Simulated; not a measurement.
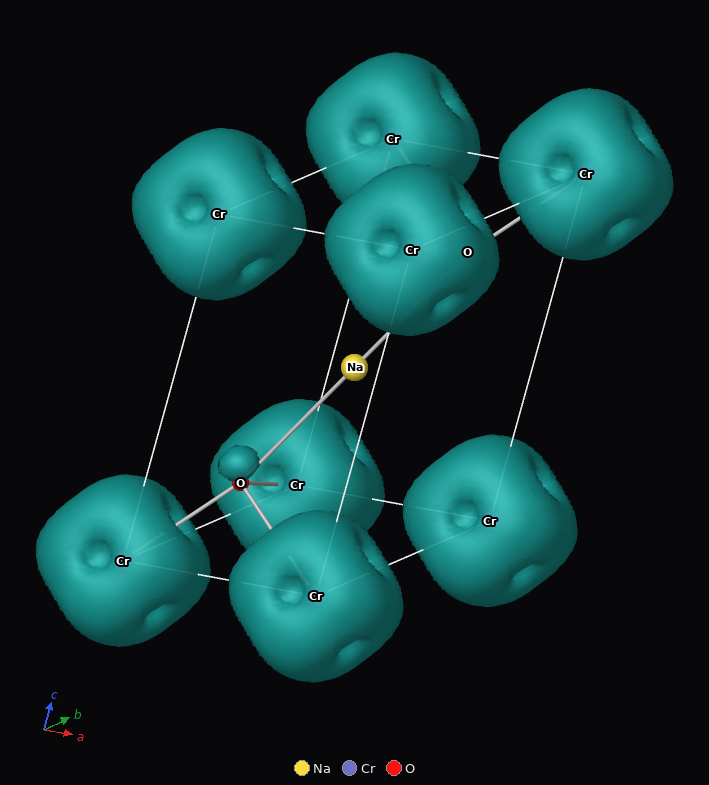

NaCrO$_{2}$. Isosurfaces of the magnetisation density (up minus down) at +0.06 (teal) and −0.06 e/Å³ (pink), seen at an oblique angle. Sticks mark near contacts.

Space group P-1; a generated structure, not necessarily the stable one; built by placing these elements on a known structure type; spin-polarised.

Computed with Kohn-Sham DFT of a periodic cell, PBE, built-in PAW.

Core electrons are frozen (PAW), and the valence fields are smoothed inside the atomic spheres.

```
Na Cr O
1.0
    -1.47309   -2.58146    0.00000
    -2.99812    0.02998    0.00000
    -1.49040   -0.85049   -5.44216
Na Cr O
1 1 2
Direct
  0.50000 0.50000 0.50000
  0.00000 0.00000 0.00000
  0.26874 0.27002 0.19400
  0.73126 0.72998 0.80600
```

### Which atoms carry the moments, and with what signs?

The largest spin moments sit on Cr: +2.4 μB in one cell of 4 atoms: parallel main moments, as the calculation's own cell holds one site of this kind. The cell of the calculation (4 atoms) carries 3.0 μB of net spin moment. Only one sign reaches the isovalue.

The PBE relaxation behind this (4 atoms in its input) took 32 s on 2 threads of AMD EPYC 7R13 (Zen 3), with a peak memory of 0.56 GiB. Command: `dft run input.yaml --threads 2 --pin off --max-ram 5632MiB --backend cpu --events-out ev --progress --plain --runs-dir out`. The host was shared, so the time is rough. The program was a development build.
